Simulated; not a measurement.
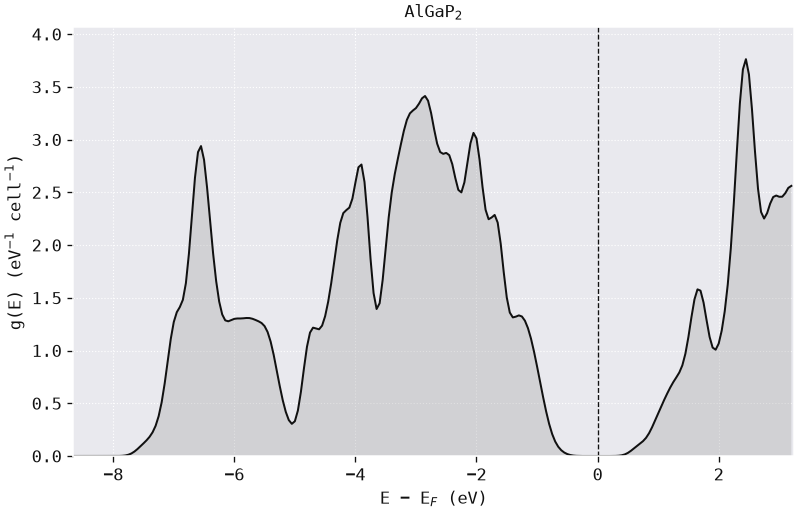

Write a caption that states what the plot shows.

Density of states of AlGaP2, space group P-4m2, 4 atoms in the cell, uniaxial (z) strain −4.2%. Method: DFT, PBE, plane waves, PAW, no spin polarisation, 6×6×6 k mesh. Energies are counted from the Fermi level. The curve is built from the levels of the k mesh with Gaussians 0.3 eV wide, which also blur the band edges.

There is a gap; over the k points computed it is 1.33 eV. The upper group of valence states starts about 6.9 eV under the valence-band top (which lies at −0.7 eV on this axis), with a gap beneath it; it holds about 12 electrons a cell.

The cell is at 6 GPa in this functional.

Timing: the PBE single point behind this (4 atoms in its input) took 2.4 s of wall time on 4 threads (processor not recorded). The program was a development build.
